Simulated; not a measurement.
**Na3P: Wannier-function calculation**

Na3P (4 atoms in the cell), computed with maximally localised Wannier functions of PBE bands, plane waves, PAW, no spin polarisation.

The structure was built on a prototype by a generator. The geometry comes from this level: r2SCAN. It belongs to a series of runs on one base structure; here: cation s and anion p, disentangled.

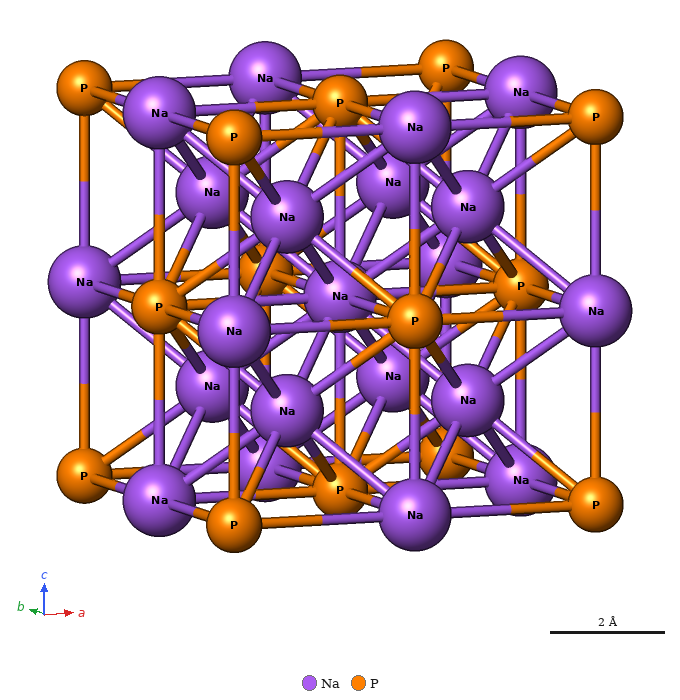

Fig. 1: The structure (ball-and-stick view of the cell 4 times as large as that of the calculation, set on its symmetry axes, seen slightly off an axis). An atom can appear more than once, as a periodic image.

Input file:
```yaml
crystal:
  lattice:
    - [0.0, 3.4581219599, 3.4581219599]
    - [3.4581219599, 0.0, 3.4581219599]
    - [3.4581219599, 3.4581219599, 0.0]
  atoms:
    - { symbol: Na, position: [0.25, 0.25, 0.25] }
    - { symbol: Na, position: [0.75, 0.75, 0.75] }
    - { symbol: Na, position: [0.5, 0.5, 0.5] }
    - { symbol: P, position: [0.0, 0.0, 0.0] }
kpoints:
  mp_grid: { grid: [6, 6, 6] }
  band_path:
    path:
      - [[0.0, 0.0, 0.0], [0.5, -7.114003896192e-35, 0.5], [0.625, 0.25, 0.625]]
      - [[0.375, 0.375, 0.75], [0.0, 0.0, 0.0], [0.5, 0.5, 0.5], [0.5, 0.25, 0.75], [0.5, -7.114003896192e-35, 0.5]]
    npoints: 10
hamiltonian:
  xc: pbe
scf:
  occupations: { method: fixed }
  n_extra_bands: 6
output:
  forces: false
  stress: false
  eigenvalues: true
  wannier:
    kmesh: [4, 4, 4]
    projections: [{ species: Na, l: s, shell: 3 }, { species: P, l: p, shell: 3 }]
    minimise: true
    write_hr: true
    conv_tol: 1.0e-08
    max_iter: 3000
    disentanglement: { window: [-5.82, 16.88], frozen_window: [-2.82, 5.68] }
```

File wannier.win:
```
! dft wannier90 interface
! projections by site (counted from 0) and shell: 0 3S, 1 3S, 2 3S, 3 3P
! states of the run's bands (counted from 1): 1-29
num_bands = 29
num_wann  = 6
num_iter  = 2000
conv_tol = 1e-8
conv_window = 5
dis_win_min = -5.82
dis_win_max = 16.88
dis_froz_min = -2.82
dis_froz_max = 5.68
dis_num_iter = 10000
guiding_centres = true
write_hr = true

begin unit_cell_cart
Ang
                      0.0             3.4581219599             3.4581219599
             3.4581219599                      0.0             3.4581219599
             3.4581219599             3.4581219599                      0.0
end unit_cell_cart

begin atoms_frac
Na                      0.25                     0.25                     0.25
Na                      0.75                     0.75                     0.75
Na                       0.5                      0.5                      0.5
P                        0.0                      0.0                      0.0
end atoms_frac

mp_grid = 4 4 4
```

Machine: 4 threads of Arm Neoverse V1, 24 GiB of memory available, shared host.

Run as:
```bash
dft run input.yaml --threads 4 --pin off --max-ram 3686MiB --backend cpu --events-out ev --progress --plain --runs-dir out
```

Output:
```
scf.n_extra_bands = 6 over 16 filled bands (N_el = 32.0): the run solves 22 bands
Engine: dft, aarch64-unknown-linux-gnu
Pseudopotentials: kind: paw
Pseudopotential: Na, paw, valence charge 9, recommended cutoff 420 eV (normal), Na.paw
Pseudopotential: P, paw, valence charge 5, recommended cutoff 420 eV (normal), P.paw
Functional definition: PBE
  parameter kappa = 0.804
  parameter beta = 0.06672455060314922
  exchange = pbe_x(kappa = kappa, mu = beta*pi^2/3)
  correlation = pbe_c(beta = beta)
Crystal: 4 atoms, lattice volume = 82.709 Å³
Basis set: ecut = 420 eV, 1639 PW (Γ)
Bands: 22, of which v1, the nominal top of the filled ones, is band 16 counted from 1 (15 counted from 0)
Symmetry: 48 space group operations
Space group: Fm-3m (ITA 225), of the structure as read, at distance tolerance 4.4e-5 Å
k-points: 16 of 216
Non-local potential: Na, projectors of the file, l = 0: 3, l = 1: 2, l = 2: 1
Non-local potential: P, projectors of the file, l = 0: 2, l = 1: 2, l = 2: 2
PAW form: soft (Blöchl's): semilocal exchange-correlation on the pseudo side does not see the compensation charge
PAW one-centre angular grid: Na, 110 points (default); XC on 64 Gauss nodes
PAW one-centre angular grid: P, 110 points (default); XC on 64 Gauss nodes
Initial density: superposition of atomic densities (neutral atoms: chi_scale 0, normalization atom), corrected by the library's trained network
Initial wavefunctions: pseudopotential atomic-orbital guess
Functional: x = pbe(κ = 0.804, μ = 0.2195149727645171), c = pbe(β = 0.06672455060314922)
SCF iter   1: F=—  HF=-5216.118740 eV  |F-HF|=—  |Δ(HF+E_count)|=         —  Δρ=1.38e-3  dr2=4.82e-3  ethr=1.77e-3  ⟨swp⟩=4.9  Hψ=1334  notcnv=0  defer=57
preconditioner: auto → none  [insulator: Δε(μ)=0.715 eV  Ē_g=8.066 eV  n_scr=14 (ndim 8)  ℏωp=11.5 eV  f_vac=0.000  ε∞_Penn≈3.1]
SCF iter   2: F=—  HF=-5216.118225 eV  |F-HF|=—  |Δ(HF+E_count)|=   5.14e-4  Δρ=1.36e-3  dr2=3.76e-3  ethr=1.51e-5  ⟨swp⟩=3.0  Hψ=617  notcnv=0  defer=60
SCF iter   3: F=—  HF=-5216.117292 eV  |F-HF|=—  |Δ(HF+E_count)|=   9.33e-4  Δρ=4.58e-4  dr2=3.30e-4  ethr=1.18e-5  ⟨swp⟩=2.1  Hψ=417  notcnv=0  defer=60
SCF iter   4: F=—  HF=-5216.117296 eV  |F-HF|=—  |Δ(HF+E_count)|=   3.95e-6  Δρ=2.40e-4  dr2=1.30e-4  ethr=1.03e-6  ⟨swp⟩=2.1  Hψ=432  notcnv=0  defer=60
SCF iter   5: F=—  HF=-5216.117266 eV  |F-HF|=—  |Δ(HF+E_count)|=   3.02e-5  Δρ=1.06e-4  dr2=2.73e-5  ethr=4.07e-7  ⟨swp⟩=2.0  Hψ=366  notcnv=0  defer=56
SCF iter   6: F=—  HF=-5216.117264 eV  |F-HF|=—  |Δ(HF+E_count)|=   1.87e-6  Δρ=4.50e-5  dr2=4.94e-6  ethr=8.54e-8  ⟨swp⟩=2.0  Hψ=364  notcnv=0  defer=56
SCF iter   7: F=—  HF=-5216.117263 eV  |F-HF|=—  |Δ(HF+E_count)|=   1.39e-6  Δρ=7.87e-6  dr2=1.50e-7  ethr=1.54e-8  ⟨swp⟩=2.0  Hψ=389  notcnv=0  defer=56
SCF iter   8: F=-5216.117263 eV  HF=-5216.117263 eV  |F-HF|=1.84e-8  |Δ(HF+E_count)|=   4.58e-8  Δρ=3.14e-6  dr2=2.34e-8  ethr=3.13e-10  ⟨swp⟩=8.7  Hψ=1430  notcnv=0
SCF 1 converged in 8 iterations: F = -5216.117263 eV  dr2 = 2.34e-8
  greatest PAW one-centre occupation: 0.999 electrons in one spin orbital (limit 2), on the Na atom at site 1 (counted from 0), in its partial waves of l = 0
NSCF: frozen V_eff on 62 k-points
NSCF: frozen V_eff on 11 k-points
the Wannier pass solved 11 of the 64 points of its mesh, and has the states at the others by symmetry: states obtained by the crystal's operations at points that were solved too leave a residual of 3.42e-13 eV (read by the count's bands and the next), within 6.67e-6 eV
NSCF: frozen V_eff on 11 k-points
the Wannier pass solved 11 of the 64 points of its mesh, and has the states at the others by symmetry: states obtained by the crystal's operations at points that were solved too leave a residual of 3.38e-13 eV (read by the count's bands and the next), within 6.67e-6 eV
NSCF: frozen V_eff on 11 k-points
the Wannier pass solved 11 of the 64 points of its mesh, and has the states at the others by symmetry: states obtained by the crystal's operations at points that were solved too leave a residual of 3.55e-13 eV (read by the count's bands and the next), within 6.67e-6 eV
SCF converged after 8 iterations
Free energy (F): -5216.117263 eV
Harris-Foulkes:  -5216.117263 eV  (|F-HF|=1.84e-8)
Internal energy: -5216.117263 eV  (E = F + TS)
E sigma→0 (E₀):  -5216.117263 eV
Fermi energy:    4.184469 eV
--- Per-component energies (eV) ---
  E_band       = -630.481540
  E_kinetic    = 431.983469
  E_local      = -3904.953653  (includes V_loc(G=0)·N_el)
  E_nonlocal   = 379.480208
  E_hartree    = 1400.708757
  E_xc         = -179.070292
  E_vxc        = -211.920807  (∫ρ·V_xc dr)
  E_paw        = -1358.521856  (= ΣΔE_a)
  E_vpaw       = -126.489277  (= ΣTr[D̂ρ^β])
  E_aug_tail   = -0.000119  (compensation charges beyond the density's cutoff)
  E_ewald      = -1985.743777
  E_smearing   = -0.000000  (= −TS)
  E_closure    = 0.000000  (closes the sum)
  Σ components = -5216.117263   (vs F -5216.117263, Δ=0.00e0)
--- Band table (eV; the first three rows and the last of 16) ---
  k-point 0: bands = ["-48.5159", "-47.3971", "-47.3915", "-20.4401", "-20.4401", "-20.4401", "-19.3421", "-19.3421", "-19.3421", "-19.3049", "-19.3049", "-19.3049", "-4.3607", "4.1845", "4.1845", "4.1845", "4.8775", "9.0637", "9.0637", "9.0637", "10.5697", "10.5697"]
  k-point 1: bands = ["-48.5158", "-47.3968", "-47.3919", "-20.4406", "-20.4405", "-20.4405", "-19.3395", "-19.3395", "-19.3391", "-19.3093", "-19.3073", "-19.3073", "-4.2611", "3.0958", "4.1187", "4.1187", "5.9209", "8.9359", "9.1640", "9.1640", "10.0118", "10.0118"]
  k-point 2: bands = ["-48.5157", "-47.3958", "-47.3929", "-20.4414", "-20.4413", "-20.4413", "-19.3327", "-19.3327", "-19.3327", "-19.3184", "-19.3138", "-19.3138", "-4.0435", "2.0641", "4.0012", "4.0012", "6.5525", "8.6458", "8.6458", "9.0884", "10.9616", "10.9616"]
  k-point 15: bands = ["-48.5156", "-47.3949", "-47.3939", "-20.4439", "-20.4426", "-20.4404", "-19.3531", "-19.3451", "-19.3326", "-19.3130", "-19.3021", "-19.3001", "-3.7979", "2.2970", "2.9478", "3.1051", "6.4746", "8.3694", "9.2521", "10.0907", "11.4763", "12.4036"]
Wannier search: line search 1 of at most 3000: gauge-dependent spread (as the search counts it) 31.0594025 Å², largest recent change 1.0e0 Å² and fall left 3.1e1 Å² against conv_tol 1.0e-8 Å², 0 stops escaped
WARN: [file] by an estimate from the overlaps, the levels of the selected subspace lie 0.021 eV from the frozen bands on average, midway between mesh points. Up to 0.02 eV counts as a good interpolation. More projections, another frozen window or a finer output.wannier.kmesh can bring them closer
WARN: [file] 24 periodic images of 24 elements of H(R) lie 4.88e-4 to 1.95e-3 Å beyond their element's nearest image, near the 9.77e-4 Å window within which an element is shared among its images; whether they share it moves the interpolated H(k) by 1.9e-2 eV (Frobenius norm, root mean square over the Brillouin zone); at the model's own mesh points H(k) does not change
```

File wannier.spreads.toml:
```
omega_i_ang2 = 10.78827784221405
omega_d_ang2 = 0.015991732977841757
omega_od_ang2 = 1.5619894929245606
omega_total_ang2 = 12.366259068116452
least_projectability = 1.9814643979418345e-10
b_vectors_match_mmn = true
n_iter = 23
converged = true
rejected_fitted_steps = 2
dis_converged = true
dis_n_iter = 4771
dis_n_moved = 0
dis_level_miss = 0.021234868144641518

[[wannier]]
r = [-0.5407262205697251, 0.16211884483106612, 0.34573356773891395]
spread = 1.8144044210172567

[[wannier]]
r = [0.5414589937949258, 0.34495981129481756, 0.16203392173566564]
spread = 1.8145939489487468

[[wannier]]
r = [3.427673291153252, 3.5737201466538457, 6.18692796104008]
spread = 1.9127891940022934

[[wannier]]
r = [0.030140937048477513, -0.7296703637200985, 0.11495588989154469]
spread = 1.9129635468180008

[[wannier]]
r = [2.528823870907883, 2.5029204499903024, 3.7140915055698525]
spread = 2.4557516702241315

[[wannier]]
r = [0.9305269643262298, 0.25575839230451036, 2.5040500200388913]
spread = 2.455756287106258

[[curvature_check]]
after_line_search = 23
omega_tilde_before_ang2 = 1.5779812259024024
krylov_steps = 23
lowest_ritz_value_ang2 = 0.5578646105011416
residual_ang2 = 1.5587575661169344e-9
settled = true
outcome = "no-negative-curvature"
```

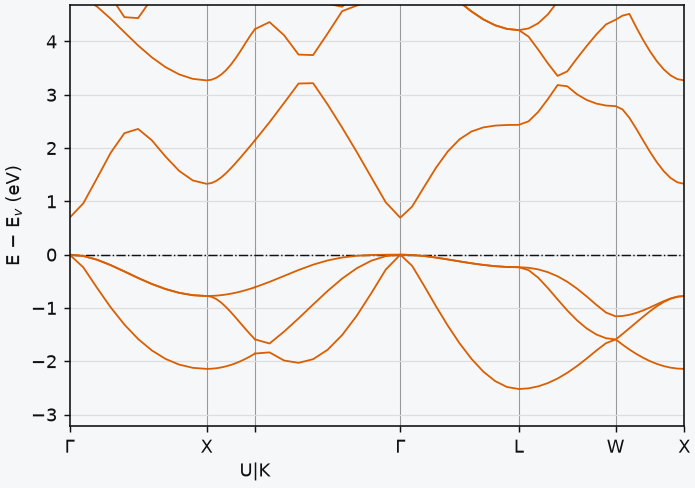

Fig. 2: Band structure along Γ–X–U|K–Γ–L–W–X, with energies from the valence-band top. There is a gap of 0.69 eV on this path, direct, at Γ.

Results in brief:

- outcome: converged
- space group (tolerance 0.01 Å): Fm-3m (225)
- electrons treated: 32
- free energy: −5216.1173 eV
- total spread of the Wannier functions: 12.366 Å²
- Fermi energy: 4.184 eV
- gap on the k-point mesh: 0.69 eV
- wall time: 5 s (CPU time 18 s)
- peak memory: 0.33 GiB
